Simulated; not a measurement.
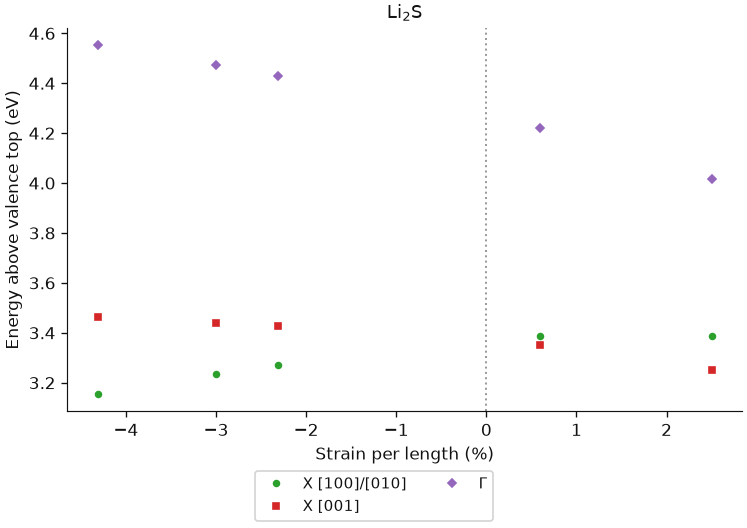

Lowest conduction level at each named k point, counted from the valence-band top at Γ. One run is left out (dotted line).

System: antifluorite-type Li2S, space group Fm-3m, 3 atoms in the primitive cell, relaxed with r2SCAN; unstrained, cubic a = 5.691 Å. The cell is strained biaxially in the xy plane; the length along z is relaxed again with r2SCAN. Points keep the names of the unstrained cell; those that the strain makes unlike carry their directions on the cubic axes x, y, z. Method: PBE, built-in PAW set, no spin polarisation, no spin-orbit coupling, 8×8×8 k mesh, 420 eV cutoff, Fermi-Dirac smearing of 0.02 eV.

| strain | X [100]/[010] (eV) | X [001] (eV) | Γ (eV) |
| --- | --- | --- | --- |
| −4.31 % | 3.15 | 3.46 | 4.55 |
| −3 % | 3.23 | 3.44 | 4.47 |
| −2.31 % | 3.27 | 3.43 | 4.43 |
| +0.6 % | 3.39 | 3.35 | 4.22 |
| +2.5 % | 3.39 | 3.25 | 4.02 |

Fill in the row for 0 %.

Fits through the other points give 3.37 eV at X [100]/[010], 3.36 eV at X [001] and 4.26 eV at Γ (parabolas). The run itself gives 3.39, 3.39 and 4.29 eV, within 0.03 eV of the estimates.

How does the strain split the X points of the conduction band?

Unstrained, the X points are equivalent. At −4.31 % the lowest conduction level is 3.15 eV at X [100]/[010] and 3.46 eV at X [001] above the valence top, a splitting of 0.31 eV, or 72 meV for each 1 % of strain on average.

The strain splits the threefold valence top at Γ, and levels count from its highest part. LDA, GGA and most meta-GGA functionals understate gaps. The cell was built by a generator and needn't be a form met in nature.

Timing: 6 timed runs behind this (PBE single point; inputs of 3 atoms) took 0.53 to 3.7 s of wall time each (median 1.1 s), on 2 to 4 threads of Arm Neoverse V1 (where recorded). Launch command of the longest: `dft run input.yaml --threads 4 --pin off --max-ram 3686MiB --backend cpu --events-out ev --progress --plain --runs-dir out`. Some hosts were shared, and the program was a development build.
